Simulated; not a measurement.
NaF (space group P6_3/mmc, No. 194): coordinates from a relaxation with DFT PBE, scalar-relativistic, plane waves, PAW; the starting structure was generated, so it need not be a known form of this composition.

```yaml
crystal:
  lattice:
    - [3.94219, 0.00000, 0.00000]
    - [-1.97110, 3.41404, 0.00000]
    - [0.00000, 0.00000, 4.65571]
  atoms:
    - { symbol: Na, position: [0.33333, 0.66667, 0.75000] }
    - { symbol: Na, position: [0.66667, 0.33333, 0.25000] }
    - { symbol: F, position: [0.66667, 0.33333, 0.75000] }
    - { symbol: F, position: [0.33333, 0.66667, 0.25000] }
```

Bonds are taken as F–Na below 2.6 Å; no other contact counts. The graph is simplified in the usual way: terminal and isolated atoms are pruned, two-connected atoms become edges.

Derive the underlying net.

The result is a uninodal 5-connected, three-periodic net: Na and F are 5-connected nodes. It is the bnn net, known from eclipsed honeycomb layers linked along c. It is a single net, without interpenetration.

```json
{"node": "Na and F", "links": "5", "point symbol": "4⁶·6⁴", "coordination sequence": "5 14 29 50 77"}
```

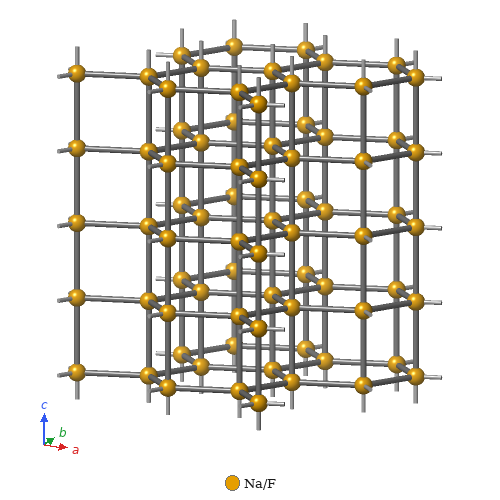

Nodes are coloured by topological kind. Edges to nodes outside the piece are drawn as stubs.

Time and hardware: the PBE cell relaxation behind this (4 atoms in its input) took 4.3 s (wall time) on one thread of Intel Xeon 6975P-C (Granite Rapids), with a peak memory of 0.4 GiB. Launch command: `dft run input.yaml --threads 1 --pin off --max-ram 2048MiB --backend cpu --events-out ev --progress --plain --runs-dir out`. The host was shared, and the program was a development build.
